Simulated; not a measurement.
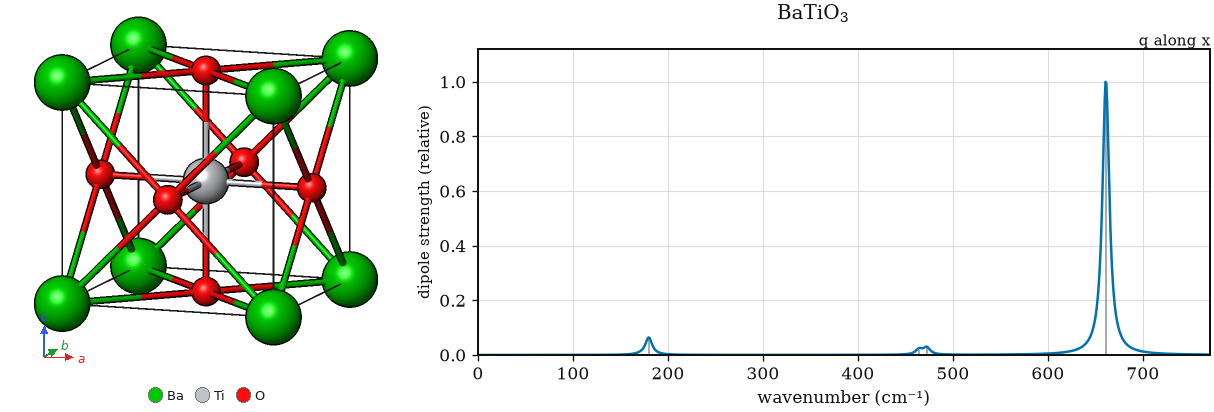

**Figure.** Polar optical modes, transverse and longitudinal, approaching the zone centre along x for BaTiO₃, space group Pm-3m (No. 221) (cell built by us, not taken from a database). Lines are broadened by Lorentzians of 8.8 cm⁻¹ full width; the spectrum is scaled to its strongest line. Modes with imaginary frequency are left out of the spectrum. The conventional cell is drawn beside the plot.

Imaginary modes appear, the softest at 226.5i cm⁻¹, so the structure is dynamically unstable. The transverse (TO, twofold) lines lie at 179.8 and the longitudinal (LO) ones at 661.1 cm⁻¹, the same along x, y and z by the cubic symmetry.

Calculation: optical phonons of an insulator on the approach to the zone centre along x, y and z with the field of polar modes, imaginary frequencies are negative; plane waves with PAW datasets. Level: r2SCAN, no spin polarisation.

```tsv
setting	value
wave cutoff	500 eV
k mesh	8×8×8
occupations	fixed
pressure	0 GPa
```

The given structure:
```xyz
5
Lattice="3.9943 0.0000 0.0000 0.0000 3.9943 0.0000 0.0000 0.0000 3.9943" Properties=species:S:1:pos:R:3 pbc="T T T"
Ba    0.0000    0.0000    0.0000
Ti    1.9971    1.9971    1.9971
O     1.9971    1.9971    0.0000
O     1.9971    0.0000    1.9971
O     0.0000    1.9971    1.9971
```

The r2SCAN phonon run behind this took 3.1 min of wall time on 2 threads of AMD EPYC 9R45 (Zen 5), with a peak memory of 4.4 GiB. The command was `dft run input.yaml --threads 2 --pin off --max-ram 7168MiB --backend cpu --events-out ev --progress --plain --runs-dir out`. The host was shared with other jobs. The program was a development build.
